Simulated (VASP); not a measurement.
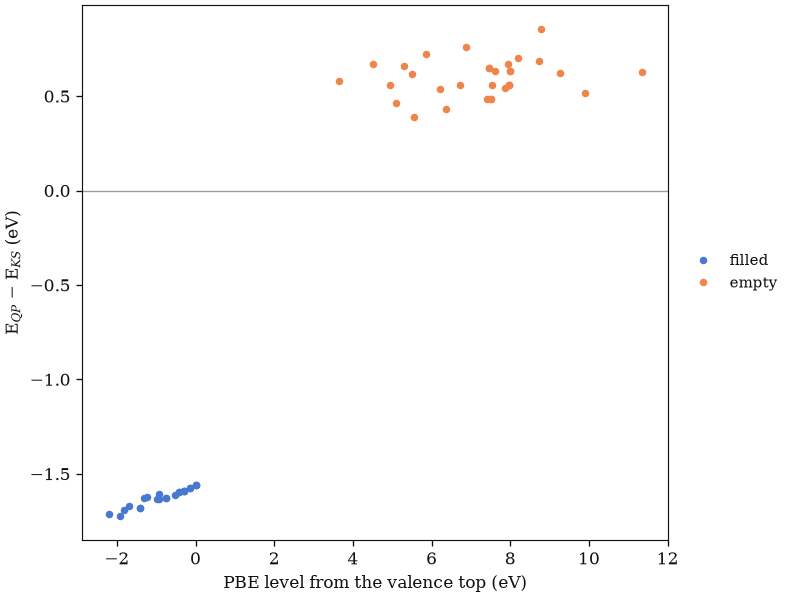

Describe the figure.

Quasiparticle corrections against the Kohn-Sham levels, at the k points for which they were computed. System: NaI, space group Fm-3m, 2 atoms in the cell, rocksalt type. Level of theory: G0W0 (first step of an eigenvalue-self-consistent GW0 run) on PBE, plane waves, PAW, 4×4×4 k mesh; code VASP 6.6.1.

The gap on the mesh goes from 3.65 eV in PBE to 5.79 eV, an opening of 2.14 eV. The valence top moves by −1.56 eV and the conduction bottom by +0.58 eV. A rigid shift nearly does: within 3 eV of the edges the corrections spread by only 0.16 eV among the filled and 0.33 eV among the empty levels.

These values hold for 281 empty bands and a screening cutoff of 150 eV on this mesh, not for the basis limit. Spin-orbit coupling is left out, which matters for I.

The VASP run behind this (2 atoms in its input) took 6.9 min of wall time on one MPI rank of Intel Xeon 6975P-C. Launch command: `mpirun -np 1 vasp_std`. The host was shared with other jobs.
